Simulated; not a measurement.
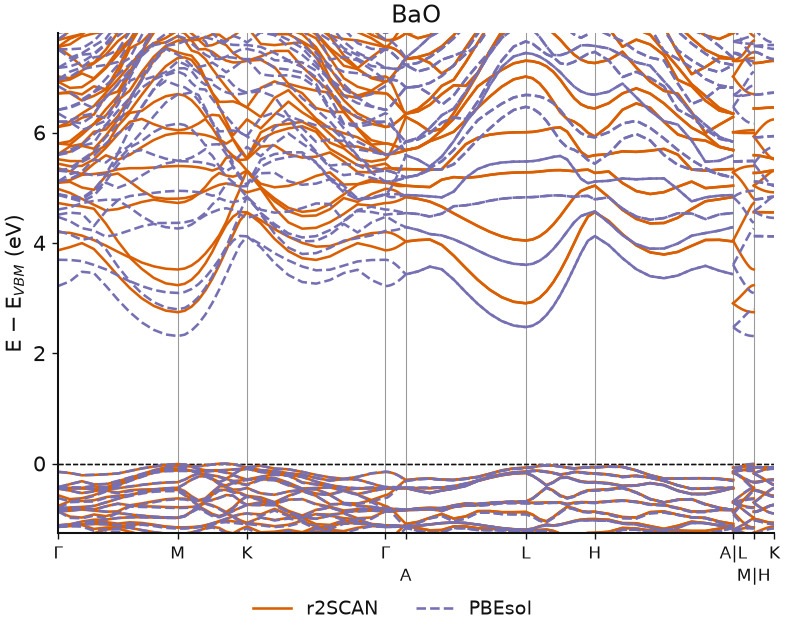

Band structures of BaO, space group P6_3/mmc, 12 atoms in the cell, by two methods on the same cell. Each is counted from its own valence-band top.

How do the methods compare?

r2SCAN gives a gap of 2.74 eV along the path and PBEsol gives a gap of 2.31 eV along the path. Over the top 3 filled bands the two differ by 0.01 eV on average.

Settings. r2SCAN: DFT r2SCAN, scalar-relativistic, plane waves, PAW, no spin polarisation, 12×12×2 k mesh, 500 eV cutoff, Gaussian smearing of 0.02 eV. PBEsol: DFT PBEsol, scalar-relativistic, plane waves, PAW, no spin polarisation, 12×12×2 k mesh, 420 eV cutoff, Gaussian smearing of 0.02 eV.

The structure is an invented one, so it need not be a known or stable phase.

Timing: of two timed runs behind this (inputs of 12 atoms), the shorter took 1.9 min of wall time and the longer 3.2 min, on one thread of Intel Xeon Platinum 8488C (Sapphire Rapids). The hosts were shared, so the times are rough. The program was a development build.
